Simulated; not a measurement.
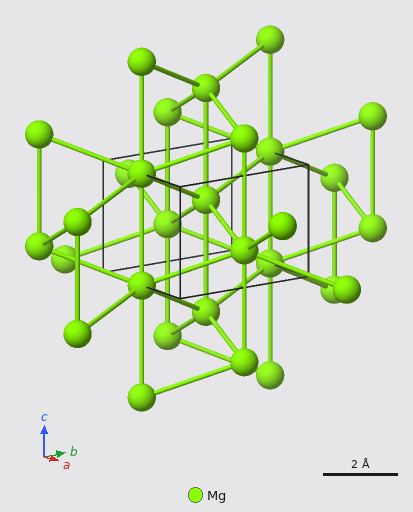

Starting structure of crystalline Mg (a generated structure, set up in P6_422). The picture is a ball-and-stick view of the cell of the calculation, seen slightly off an axis.

Computed with DFT PBE, scalar-relativistic, plane waves, PAW.

Input
```yaml
crystal:
  lattice:
    - [5.6574447761, -3.6e-09, 0.0]
    - [-2.8287223849, 4.8994908984, 0.0]
    - [0.0, 0.0, 3.0820676219]
  atoms:
    - { symbol: Mg, position: [0.0, 0.5, 0.3333333333] }
    - { symbol: Mg, position: [0.5, 0.5, 0.6666666667] }
    - { symbol: Mg, position: [0.5, 0.0, 0.0] }
basis:
  ecutwfc: 420
kpoints:
  mp_grid: { grid: [12, 12, 16] }
hamiltonian:
  xc: pbe
scf:
  occupations: { method: gaussian, width: 0.1 }
output:
  forces: true
  stress: true
  eigenvalues: true
  write_density: true
  write_potential: true
  elf: true
  volumetric_format: npy
relax:
  adjacent_minimum: "off"
  f_tol: 0.01
  max_steps: 80
  cell: { stress_tol: 0.05 }
```

Command:
```bash
dft run input.yaml --threads 1 --pin off --max-ram 2560MiB --backend cpu --events-out ev --progress --plain --runs-dir out
```

**Predict the outcome.**

The atoms keep their places relative to the cell (all moves are under 0.005 Å). Cell: a = b 5.657 → 5.686 Å (+0.5 %), c 3.082 → 3.059 Å (−0.8 %). Volume +0.2 %. Near-neighbour distances that change, for instance: Mg1–Mg1 3.082 → 3.059 Å, Mg1–Mg2 3.010 → 3.020 Å. The space group stays P6_422 (No. 181). The energy falls by 0.4 meV per atom in 2 accepted moves (3 points after the start). All forces vanish by symmetry, so only the cell relaxes. The pressure goes from 0.00 to 0.00 GPa. The SCF was repeated once at an unchanged geometry on a basis and grid sized afresh for the cell, which shifted the energy by less than 0.05 meV per atom at most.

History of the run:

```tsv
step	E − E(0), meV/atom	pressure, GPa	volume, Å³/atom	note
0	0.00	0.00	28.477	
1	-0.36	0.02	28.492	
2	-0.42	0.00	28.544	
3	-0.42	0.00	28.544	same geometry, new basis
```

The structure at the end:

```xyz
3
Lattice="5.6859 0.0000 0.0000 -2.8429 4.9241 0.0000 0.0000 0.0000 3.0585" Properties=species:S:1:pos:R:3 pbc="T T T"
Mg    4.2644    2.4621    1.0195
Mg    1.4215    2.4621    2.0390
Mg    0.0000    4.9241    0.0000
```

Timing: the PBE cell relaxation behind this (3 atoms in its input) took 1.7 min (wall time) on one thread of Arm Neoverse V1, with a peak memory of 0.54 GiB. The host was shared, so the time is rough. The program was a development build.
